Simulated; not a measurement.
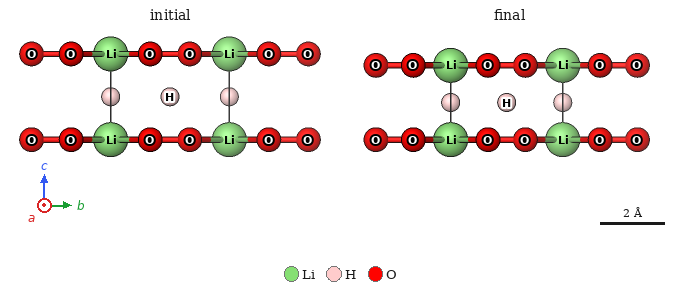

The structure of a crystal of LiH$_{3}$O$_{2}$ (built on the ZrCo3B2 type) (coarse preliminary run) before (left) and after (right) a relaxation, at one scale.

A ball-and-stick model of the cell of the calculation, seen along the a axis.

Case: ZrCo3B2 type (P6/mmm, No. 191).

The calculation used DFT r2SCAN, scalar-relativistic, plane waves, PAW.

Input file:
```yaml
crystal:
  lattice:
    - [4.3257730113, 0.0, 0.0]
    - [-2.1628865057, 3.7462293187, 0.0]
    - [0.0, 0.0, 2.7068330407]
  atoms:
    - { symbol: Li, position: [0.0, 0.0, 0.0] }
    - { symbol: H, position: [0.5, 0.0, 0.5] }
    - { symbol: H, position: [0.5, 0.5, 0.5] }
    - { symbol: H, position: [0.0, 0.5, 0.5] }
    - { symbol: O, position: [0.3333333333, 0.6666666667, 0.0] }
    - { symbol: O, position: [0.6666666667, 0.3333333333, 0.0] }
basis:
  ecutwfc: 500
kpoints:
  mp_grid: { grid: [6, 6, 6] }
hamiltonian:
  xc: r2scan
scf:
  occupations: { method: gaussian, width: 0.1 }
  lower_state_search: "off"
output:
  forces: true
  stress: true
  eigenvalues: true
relax:
  adjacent_minimum: "off"
  f_tol: 0.04
  max_steps: 70
  cell: { stress_tol: 0.4 }
```

Run as
```bash
dft run input.yaml --threads 1 --pin off --max-ram 2560MiB --backend cpu --events-out ev --progress --plain --runs-dir out
```

Describe what moved and what it gained.

Answer. The atoms keep their places relative to the cell (all moves are under 0.005 Å). The volume changes by −22.6 %, with a = b 4.326 → 4.087 Å (−5.5 %), c 2.707 → 2.346 Å (−13.3 %). Near-neighbour distances that change, for instance: Li1–Li1 2.707 → 2.346 Å, Li1–O5 2.497 → 2.359 Å. The space group stays P6/mmm (No. 191). After 5 accepted moves (6 points after the start) the energy has fallen by 151 meV per atom. All forces vanish by symmetry, so only the cell relaxes. Pressure: −18.56 GPa at the start and 0.13 GPa at the end. The SCF was repeated once at an unchanged geometry on a basis and grid sized afresh for the cell, which shifted the energy by 1.2 meV per atom at most.

Limits of the set-up: the k-point mesh may be coarse for a cell with partly filled bands.

Timing: the r2SCAN cell relaxation behind this (6 atoms in its input) took 22 s of wall time on one thread of Intel Xeon Platinum 8259CL (Skylake/Cascade Lake), with a peak memory of 0.48 GiB. The host was shared, so the time is rough. The program was a development build.
